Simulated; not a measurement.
```yaml
crystal:
  lattice:
    - [3.12652, 0.00000, 0.00000]
    - [-1.56326, 2.70765, 0.00000]
    - [0.00000, 0.00000, 10.27696]
  atoms:
    - { symbol: Zr, position: [0.00000, 0.00000, 0.00000] }
    - { symbol: Zr, position: [0.00000, 0.00000, 0.50000] }
    - { symbol: Zr, position: [0.33333, 0.66667, 0.25000] }
    - { symbol: Zr, position: [0.66667, 0.33333, 0.75000] }
```

Space group P6₃/mmc; set up as Zr, dhcp; a generated structure, not necessarily the stable one; a base cell at its own volume.

The calculation used an electronic-structure code, DFT, LDA (PW92), plane waves (420 eV) with PAW, scalar-relativistic.

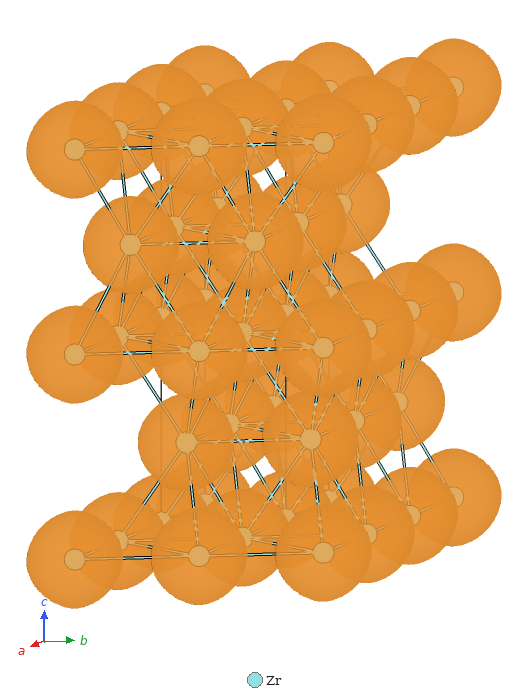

Zr. Isosurface of the valence electron density at 0.3 e/Å³ (orange), seen slightly off an axis. Sticks mark near contacts.

The density is the valence pseudo-density of a PAW calculation; it isn't the true density close to the nuclei.

> Which contacts does the surface bridge?

At this value the density breaks into separate islands; it holds about 75 % of the electrons treated as valence (semicore included). It bridges none of the near contacts. It is pinched off along the shortest Zr–Zr (3.13 Å) contacts. On the grid the lowest density along these lines, outside the cores, is 0.19 e/Å³ (Zr–Zr, 3.13 Å).

The run behind this (4 atoms in its input) took 4.8 s of wall time on 2 threads (processor not recorded). The program was a development build.
